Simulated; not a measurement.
# Band-structure calculation of Ba₂NiOsO₆

The run: band-structure calculation of Ba₂NiOsO₆ (Fm-3m, 10 atoms in the cell). Method and program: DFT with PBE, PAW plane waves, no spin polarisation.

The structure is a generated one, with these elements put on the sites of a known structure type; it need not be a known phase. Figures and captions count atoms from 1; the log counts them from 0 in places.

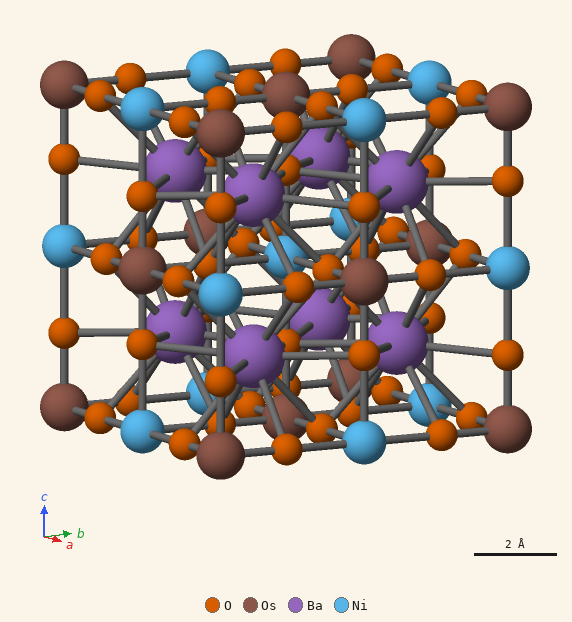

Fig. 1: The structure as given in the input (ball-and-stick view of the cell 4 times as large as that of the calculation, set on its symmetry axes, seen at an oblique angle).

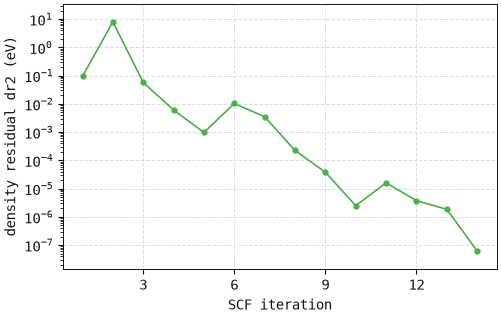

Fig. 2: Convergence of the self-consistent field: density residual dr2 against the SCF iteration. The residual falls unevenly and jumps up by a factor of two or more 3 times on the way down.

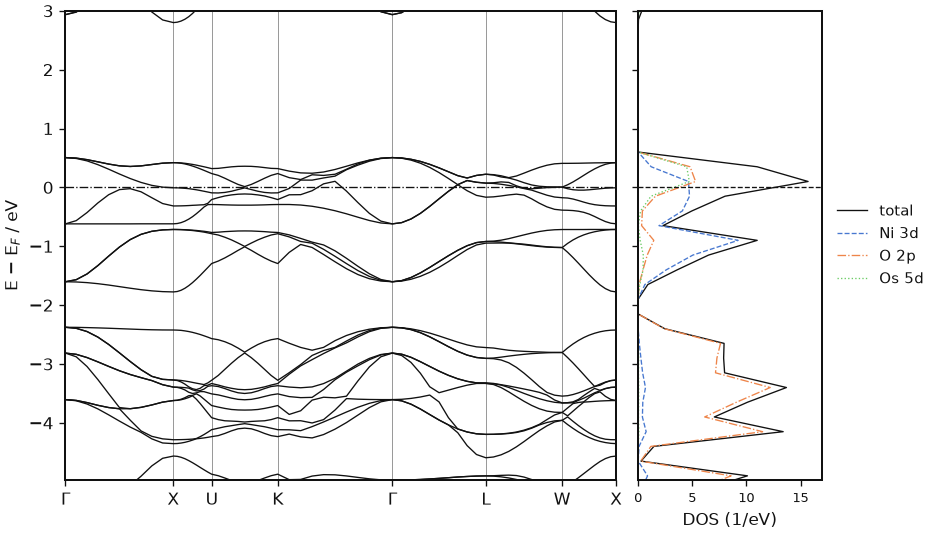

Fig. 3: Band structure along Γ–X–U–K–Γ–L–W–X and density of states (projected on Löwdin-orthogonalised atomic shells), with energies from the Fermi level. Bands cross the Fermi level: a metal at this level of theory.

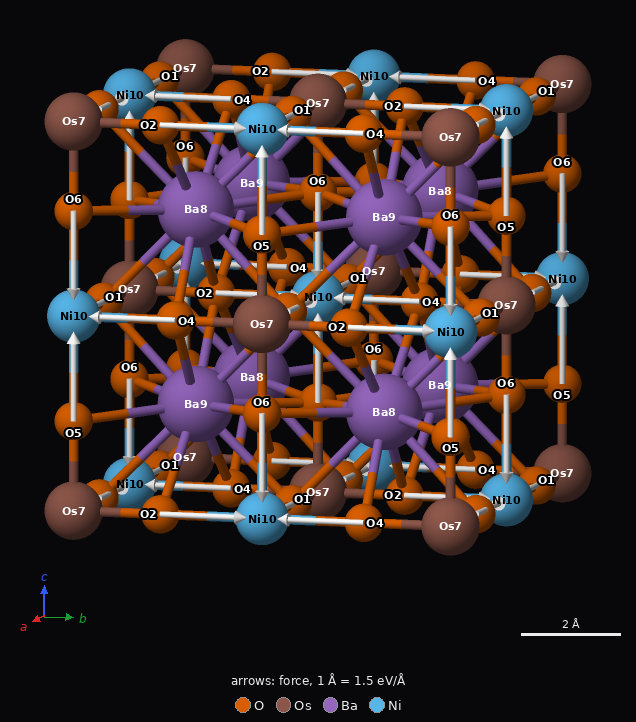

Fig. 4: Forces on the atoms as white arrows (ball-and-stick view of the cell 4 times as large as that of the calculation, set on its symmetry axes, seen slightly off an axis; atoms are numbered from 1 in the order of the input). The largest act on all 6 O atoms (2.77 eV/Å). The geometry is not a stationary point of this energy.

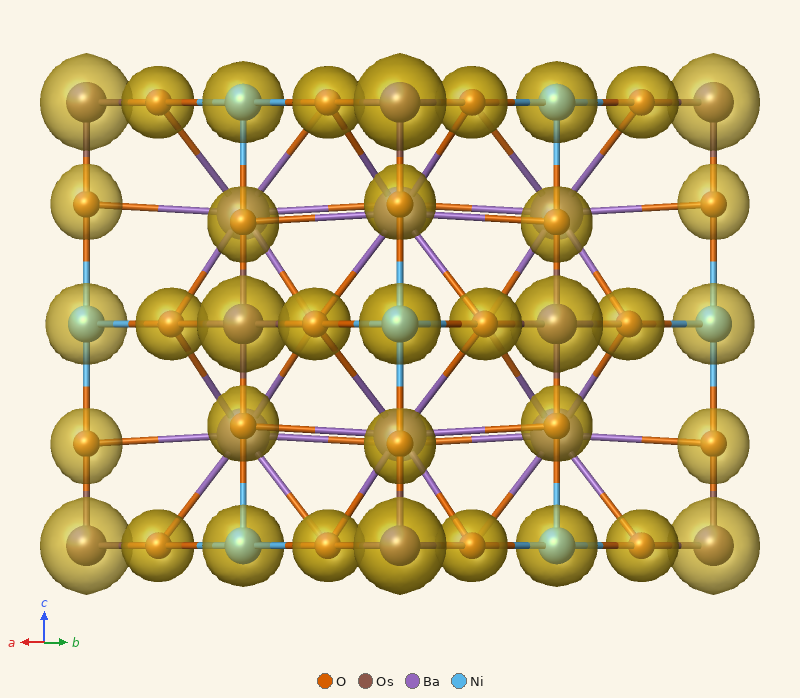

Fig. 5: Isosurface of the valence pseudo-density at 1.5 e/Å³ (yellow), seen along [110]. Sticks mark near contacts. The outline is the cell set on symmetry axes. At this value the density breaks into separate islands; it holds about 55 % of the electrons treated as valence (semicore included). It is pinched off along the Os–O (1.84 Å), Ni–O (2.16 Å) and Ba–O (2.84 Å) contacts. On the grid the lowest density along these lines, outside the cores, is 1.3 e/Å³ (Os–O, 1.84 Å), 0.38 e/Å³ (Ni–O, 2.16 Å) and 0.17 e/Å³ (Ba–O, 2.84 Å). The fields are those of the smooth PAW valence density.

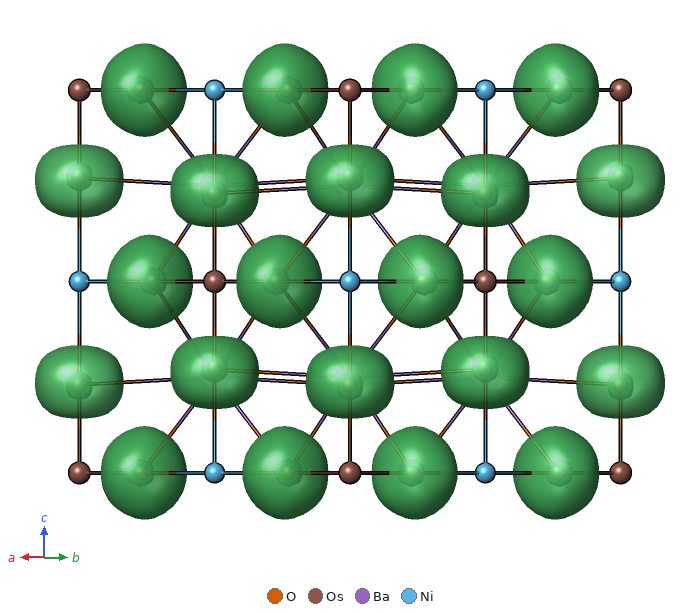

Fig. 6: Isosurface of the electron localisation function at 0.6 (green), seen along [110]. Core shells and regions of very low density are left out. Sticks mark near contacts. The outline is the cell set on symmetry axes. Along the contacts the grid gives the following. Os–O (1.84 Å): the ELF peaks at about 0.75 in the valence shell of O, 0.6 Å from its nucleus, and drops to about 0.25 between the two atoms; a polar contact without a shared pair, in a metal. Ni–O (2.16 Å): the ELF peaks at about 0.80 in the valence shell of O, 0.6 Å from its nucleus, and drops to about 0.10 between the two atoms (a polar contact without a shared pair, in a metal).

The input that produced these results follows, with the program's output.

Input
```yaml
crystal:
  lattice:
    - [0.0, 4.006221, 4.006221]
    - [4.006221, 0.0, 4.006221]
    - [4.006221, 4.006221, 0.0]
  atoms:
    - { symbol: O, position: [0.77, 0.23, 0.23] }
    - { symbol: O, position: [0.23, 0.77, 0.23] }
    - { symbol: O, position: [0.23, 0.77, 0.77] }
    - { symbol: O, position: [0.77, 0.23, 0.77] }
    - { symbol: O, position: [0.23, 0.23, 0.77] }
    - { symbol: O, position: [0.77, 0.77, 0.23] }
    - { symbol: Os, position: [0.0, 0.0, 0.0] }
    - { symbol: Ba, position: [0.25, 0.25, 0.25] }
    - { symbol: Ba, position: [0.75, 0.75, 0.75] }
    - { symbol: Ni, position: [0.5, 0.5, 0.5] }
  symmetry: { tolerance: 0.0003 }
kpoints:
  mp_grid: { grid: [6, 6, 6], shift: [0, 0, 0] }
  band_path:
    path:
      - [0.0, 0.0, 0.0]
      - [0.5, 0.0, 0.5]
      - [0.625, 0.25, 0.625]
      - [0.375, 0.375, 0.75]
      - [0.0, 0.0, 0.0]
      - [0.5, 0.5, 0.5]
      - [0.5, 0.25, 0.75]
      - [0.5, 0.0, 0.5]
    npoints: 10
magnetization:
  spin_polarized: false
scf:
  occupations: { method: tetrahedron }
  lower_state_search: "off"
  max_iter: 200
hamiltonian:
  pseudopotentials: { kind: paw }
  xc: pbe
basis:
  ecutwfc: 420
  fft_grid_basis: typed
output:
  forces: true
  stress: true
  eigenvalues: true
  bader: true
  populations: true
  elf: true
  write_potential: true
  volumetric_format: npy
  dos:
    e_range: [-12, 8]
    de: 0.05
    projected: { site_lists: { Ba: [Ba], Ni: [Ni], O: [O], Os: [Os] } }
  write_density: true
checkpoint:
  read: saved_state
```

Launch command:
```bash
dft run input.yaml --threads 1 --pin off --max-ram 2560MiB --backend cpu --events-out ev --progress --plain --runs-dir out
```

The program's output
```
Warning: output.forces, output.stress, relax.cell or npt_langevin: where a Kohn–Sham band that disperses or a degenerate level is filled in part under the method tetrahedron, the forces or the stress that this run publishes need not agree with its energy (scf.occupations.method in the input reference, under Limitations); prefer a smearing scheme for the forces or the stress
Warning: checkpoint.read: basis.xc_grid differs: saved 1, current 2 (points along each axis for each point of the dense box; where the key is left out runs that use forces, runs that use the stress, dielectric runs by a finite field, finite-displacement phonons, runs of phonons.displacement_patterns under a GGA or a meta-GGA, phonons by method: dfpt, dielectric runs by the response, runs on support functions, runs on PAW files under a meta-GGA or a hybrid on one, runs at kind: all_electron or under a hybrid on a GGA, runs under a text's formulas of a gradient, and runs on PAW files that evaluate rPW86 or Becke's exchange or LYP's correlation can take a finer level, which can go by the root key accuracy; a number is taken as typed: the saved number, typed, holds this deck to the state's level, where the deck is accepted there); the SCF iterates at this deck's level from the saved density; a trajectory continued from that state goes on on another energy surface; basis.xc_grid: 1, typed and accepted, keeps it on the saved one
Engine: dft, aarch64-unknown-linux-gnu
Pseudopotentials: kind: paw
Pseudopotential: O, paw, valence charge 6, recommended cutoff 420 eV (normal), O.paw
Pseudopotential: Os, paw, valence charge 16, recommended cutoff 420 eV (normal), Os.paw
Pseudopotential: Ba, paw, valence charge 10, recommended cutoff 420 eV (normal), Ba.paw
Pseudopotential: Ni, paw, valence charge 18, recommended cutoff 420 eV (normal), Ni.paw
Functional definition: PBE
  parameter kappa = 0.804
  parameter beta = 0.06672455060314922
  exchange = pbe_x(kappa = kappa, mu = beta*pi^2/3)
  correlation = pbe_c(beta = beta)
Crystal: 10 atoms, lattice volume = 128.598 Å³
Basis set: ecut = 420 eV, 2565 PW (Γ), exchange–correlation on 80×80×80 points (8 copies of the dense FFT grid, shifted against one another)
Bands: 55, of which v1, the nominal top of the filled ones, is band 45 counted from 1 (44 counted from 0)
Symmetry: 48 space group operations
Space group: Fm-3m (ITA 225), of the structure as read, at distance tolerance 1.5e-3 Å
k-points: 16 of 216
Non-local potential: O, projectors of the file, l = 0: 2, l = 1: 2, l = 2: 1
Non-local potential: Os, projectors of the file, l = 0: 3, l = 1: 2, l = 2: 2, l = 3: 1
Non-local potential: Ba, projectors of the file, l = 0: 3, l = 1: 2, l = 2: 2, l = 3: 2
Non-local potential: Ni, projectors of the file, l = 0: 3, l = 1: 2, l = 2: 3, l = 3: 1
PAW form: soft (Blöchl's): semilocal exchange-correlation on the pseudo side does not see the compensation charge
PAW one-centre angular grid: O, 110 points (default); XC on 64 Gauss nodes
PAW one-centre angular grid: Os, 590 points (default); XC on 64 Gauss nodes
PAW one-centre angular grid: Ba, 194 points (default); XC on 64 Gauss nodes
PAW one-centre angular grid: Ni, 590 points (default); XC on 64 Gauss nodes
Initial density: read from a saved state, or passed on in memory by an earlier SCF of this step, an earlier step, the calling program or the single point that the run made first
Initial wavefunctions: pseudopotential atomic-orbital guess
Functional: x = pbe(κ = 0.804, μ = 0.2195149727645171), c = pbe(β = 0.06672455060314922)
iter 1 solved again at ethr=7.61e-5 eV; its pass at ethr=3.10e-3 eV (dr2=6.85e-2 eV) is discarded
SCF iter   1: F=—  HF=-32529.263892 eV  |F-HF|=—  |Δ(HF+E_count)|=         —  Δρ=8.65e-3  dr2=9.42e-2  ethr=7.61e-5  ⟨swp⟩=2.9  Hψ=5475  notcnv=0
eigensolver tolerance schedule calibrated: the retry pair's looser diagonalisation under-reported the residual by θ = 0.27 (0.17/decade); ethr = c·dr2/N_el runs at the constant in force after the calibration composes with the one it found (an armed cap, an earlier calibration), c = 3.5e-2
preconditioner: auto → Kerker (q_TF=auto, 2.571 Å⁻¹)  [metal: no gap  n_scr=26 (ndim 8)  ℏωp=28.2 eV  f_vac=0.000]
SCF iter   2: F=—  HF=-32529.420616 eV  |F-HF|=—  |Δ(HF+E_count)|=   1.57e-1  Δρ=7.84e-2  dr2=8.02e0  ethr=3.64e-5  ⟨swp⟩=3.6  Hψ=1959  notcnv=0  defer=1  recentre
SCF iter   3: F=—  HF=-32529.268513 eV  |F-HF|=—  |Δ(HF+E_count)|=   1.52e-1  Δρ=6.91e-3  dr2=5.73e-2  ethr=3.64e-5  ⟨swp⟩=3.0  Hψ=1919  notcnv=0  defer=51
SCF iter   4: F=—  HF=-32529.272745 eV  |F-HF|=—  |Δ(HF+E_count)|=   4.23e-3  Δρ=3.48e-3  dr2=6.06e-3  ethr=2.21e-5  ⟨swp⟩=2.0  Hψ=1263  notcnv=0  defer=52
SCF iter   5: F=—  HF=-32529.277952 eV  |F-HF|=—  |Δ(HF+E_count)|=   5.21e-3  Δρ=1.89e-3  dr2=9.70e-4  ethr=2.34e-6  ⟨swp⟩=2.0  Hψ=1400  notcnv=0  defer=53
SCF iter   6: F=—  HF=-32529.282289 eV  |F-HF|=—  |Δ(HF+E_count)|=   4.34e-3  Δρ=2.87e-3  dr2=1.03e-2  ethr=3.75e-7  ⟨swp⟩=2.4  Hψ=1655  notcnv=0  defer=53  recentre
SCF iter   7: F=—  HF=-32529.282343 eV  |F-HF|=—  |Δ(HF+E_count)|=   5.45e-5  Δρ=1.67e-3  dr2=3.49e-3  ethr=3.75e-7  ⟨swp⟩=2.0  Hψ=921  notcnv=0  defer=53
SCF iter   8: F=—  HF=-32529.282598 eV  |F-HF|=—  |Δ(HF+E_count)|=   2.55e-4  Δρ=3.98e-4  dr2=2.24e-4  ethr=3.75e-7  ⟨swp⟩=2.0  Hψ=997  notcnv=0  defer=53
SCF iter   9: F=—  HF=-32529.282583 eV  |F-HF|=—  |Δ(HF+E_count)|=   1.53e-5  Δρ=1.52e-4  dr2=3.79e-5  ethr=8.67e-8  ⟨swp⟩=1.8  Hψ=950  notcnv=0  defer=53
SCF iter  10: F=—  HF=-32529.282617 eV  |F-HF|=—  |Δ(HF+E_count)|=   3.40e-5  Δρ=5.52e-5  dr2=2.47e-6  ethr=1.46e-8  ⟨swp⟩=2.0  Hψ=1252  notcnv=0  defer=53
SCF iter  11: F=—  HF=-32529.282613 eV  |F-HF|=—  |Δ(HF+E_count)|=   4.19e-6  Δρ=1.16e-4  dr2=1.60e-5  ethr=9.55e-10  ⟨swp⟩=2.2  Hψ=1372  notcnv=0  defer=53  recentre
SCF iter  12: F=—  HF=-32529.282623 eV  |F-HF|=—  |Δ(HF+E_count)|=   9.98e-6  Δρ=5.22e-5  dr2=3.73e-6  ethr=9.55e-10  ⟨swp⟩=2.0  Hψ=1306  notcnv=0  defer=53
SCF iter  13: F=—  HF=-32529.282622 eV  |F-HF|=—  |Δ(HF+E_count)|=   1.00e-6  Δρ=3.65e-5  dr2=1.84e-6  ethr=9.55e-10  ⟨swp⟩=1.2  Hψ=831  notcnv=0  defer=53
SCF iter  14: F=-32529.282620 eV  HF=-32529.282620 eV  |F-HF|=5.99e-8  |Δ(HF+E_count)|=   1.90e-6  Δρ=6.85e-6  dr2=6.16e-8  ethr=3.86e-11  ⟨swp⟩=11.2  Hψ=6154  notcnv=0
SCF 1 converged in 14 iterations: F = -32529.282620 eV  dr2 = 6.16e-8
  greatest PAW one-centre occupation: 1.002 electrons in one spin orbital (limit 2), on the Ni atom at site 9 (counted from 0), in its partial waves of l = 1
NSCF: frozen V_eff on 71 k-points
SCF converged after 14 iterations
Stability not checked: this state was not tested for a lower state beside it, because cold or Methfessel-Paxton smearing, or corrected tetrahedra, fill the levels in a way that the test cannot read (fill_not_monotonic; see scf.lower_state_search)
Free energy (F): -32529.282620 eV
Harris-Foulkes:  -32529.282620 eV  (|F-HF|=5.99e-8)
Internal energy: -32529.277076 eV  (E = F + TS)
E sigma→0 (E₀):  -32529.282620 eV
Entropy (-TS):   -0.005544 eV (-0.554 meV/atom)
Fermi energy:    13.121639 eV
--- Per-component energies (eV) ---
  E_band       = -545.681916
  E_kinetic    = 2238.404848
  E_local      = -8874.905554  (includes V_loc(G=0)·N_el)
  E_nonlocal   = 1054.342305
  E_hartree    = 3652.477249
  E_xc         = -1131.577826
  E_vxc        = -1231.394509  (∫ρ·V_xc dr)
  E_paw        = -22051.295416  (= ΣΔE_a)
  E_vpaw       = -1037.114471  (= ΣTr[D̂ρ^β])
  E_aug_tail   = 0.014851  (compensation charges beyond the density's cutoff)
  E_ewald      = -7416.737532
  E_smearing   = -0.005544  (= −TS)
  E_closure    = 0.000000  (closes the sum)
  Σ components = -32529.282620   (vs F -32529.282620, Δ=0.00e0)
--- Forces (eV/Å), atoms counted from 1 ---
  atom   1  O      2.77047757    -0.00000000    -0.00000000
  atom   2  O      0.00000000     2.77047757    -0.00000000
  atom   3  O     -2.77047757     0.00000000    -0.00000000
  atom   4  O     -0.00000000    -2.77047757    -0.00000000
  atom   5  O      0.00000000     0.00000000     2.77047757
  atom   6  O      0.00000000     0.00000000    -2.77047757
  atom   7  Os     0.00000000     0.00000000     0.00000000
  atom   8  Ba    -0.00000000     0.00000000    -0.00000000
  atom   9  Ba     0.00000000     0.00000000     0.00000000
  atom  10  Ni     0.00000000     0.00000000    -0.00000000
  max |Σ_I F_I| component: 8.88e-16 eV/Å
--- Stress (GPa, compression-positive) ---
       14.678703       0.000000       0.000000
        0.000000      14.678703       0.000000
       -0.000000      -0.000000      14.678703
  P = ⅓ Tr σ = 14.6787 GPa (146.787 kbar)
--- Band table (eV; the first three rows and the last of 16) ---
  k-point 0: bands = ["-89.6110", "-76.0270", "-50.0448", "-50.0448", "-50.0448", "-35.5151", "-35.5151", "-35.5151", "-13.8767", "-13.6059", "-6.9424", "-6.2306", "-6.2306", "-5.4768", "-5.4768", "-5.4768", "0.1922", "0.1922", "0.1922", "0.9620", "0.9620", "0.9620", "5.1134", "5.5206", "5.5206", "6.5487", "6.5487", "6.5487", "8.1479", "8.1479", "8.1479", "9.5165", "9.5165", "9.5165", "10.3068", "10.3068", "10.3068", "10.7444", "10.7444", "10.7444", "11.5188", "11.5188", "11.5188", "12.5012", "12.5012", "13.6277", "13.6277", "13.6277", "16.0558", "16.0558", "17.3038", "17.6868", "17.6868", "17.6868", "19.4203"]
  k-point 1: bands = ["-89.6110", "-76.0270", "-50.0448", "-50.0448", "-50.0448", "-35.5151", "-35.5151", "-35.5151", "-13.8530", "-13.6195", "-6.9689", "-6.2514", "-6.2514", "-5.5676", "-5.4666", "-5.4666", "0.2839", "0.2839", "0.4265", "0.9584", "0.9584", "1.0658", "5.3147", "5.5087", "5.5087", "6.3374", "6.4669", "6.4669", "7.8575", "8.1626", "8.1626", "9.3258", "9.3258", "9.5711", "9.8922", "10.1340", "10.1340", "10.6318", "10.6318", "10.6748", "11.6318", "11.6985", "11.6985", "12.7175", "12.7175", "13.5108", "13.5472", "13.5472", "16.4136", "16.4136", "17.7033", "17.8726", "17.8726", "17.9550", "19.4446"]
  k-point 2: bands = ["-89.6110", "-76.0270", "-50.0448", "-50.0448", "-50.0448", "-35.5151", "-35.5151", "-35.5151", "-13.7930", "-13.6593", "-7.0206", "-6.2910", "-6.2910", "-5.7393", "-5.4482", "-5.4482", "0.5008", "0.5008", "0.9243", "0.9243", "0.9481", "1.2763", "5.4698", "5.4698", "5.6248", "6.0897", "6.3001", "6.3001", "7.2524", "8.1976", "8.1976", "9.0360", "9.0385", "9.0385", "9.7071", "9.8874", "9.8874", "10.3615", "10.3615", "10.5095", "11.9299", "12.0234", "12.0234", "13.1327", "13.1327", "13.2017", "13.3418", "13.3418", "17.2926", "17.2926", "18.0860", "18.0860", "18.2244", "18.7178", "19.2364"]
  k-point 15: bands = ["-89.6110", "-76.0270", "-50.0448", "-50.0448", "-50.0448", "-35.5152", "-35.5151", "-35.5151", "-13.7327", "-13.6922", "-7.1262", "-6.4987", "-6.2503", "-5.6015", "-5.5750", "-5.4655", "0.9391", "0.9615", "1.0377", "1.1025", "1.1421", "1.2914", "4.7329", "5.4899", "5.5011", "5.8059", "5.9871", "6.3876", "7.7806", "7.8624", "8.2129", "8.9496", "9.0530", "9.4266", "9.4694", "9.5150", "9.5415", "9.6416", "10.0071", "10.5387", "11.8007", "12.2899", "12.4060", "12.7117", "12.8892", "13.0738", "13.2881", "13.5323", "16.4038", "18.1704", "18.7211", "18.7756", "18.9944", "19.3568", "19.4208"]
--- Löwdin populations: 10 sites ---
  site symbol       q [e]
     0      O      6.8973
     1      O      6.8973
     2      O      6.8973
     3      O      6.8973
     4      O      6.8973
     5      O      6.8973
     6     Os     14.1365
     7     Ba      8.2633
     8     Ba      8.2633
     9     Ni     17.0916
  spilling = 0.009572 (of n_electrons = 90.000000)
--- Bader charges: 10 sites ---
  site symbol  charge [e]  shift [e]
     0      O     -1.1126     0.0023
     1      O     -1.1125     0.0023
     2      O     -1.1126     0.0023
     3      O     -1.1126     0.0023
     4      O     -1.1126     0.0023
     5      O     -1.1126     0.0023
     6     Os      2.5643     0.0135
     7     Ba      1.5578     0.0000
     8     Ba      1.5578     0.0000
     9     Ni      0.9955     0.0001
  estimated error of the sums over rays = 4.0e-4 e
```

Results in brief

- outcome: converged
- space group (tolerance 0.01 Å): Fm-3m (225)
- electrons treated: 90
- free energy: −32529.2826 eV
- Fermi energy: 13.122 eV
- pressure: 14.68 GPa
- electronic character: metal
- largest force (length of the vector): 2.770 eV/Å
- hardware: 1 thread of an Arm (aarch64) CPU, shared host
- wall time: 83 s
- peak memory: 0.56 GiB

Remarks

Notes on the run: forces and stress from tetrahedron occupations may miss the slope of the energy. The run has no spin polarisation, so a magnetic state may lie lower. Spin–orbit coupling is left out, which matters for Os. The cell is under a pressure of 14.7 GPa at this level, so it is not at its equilibrium volume.
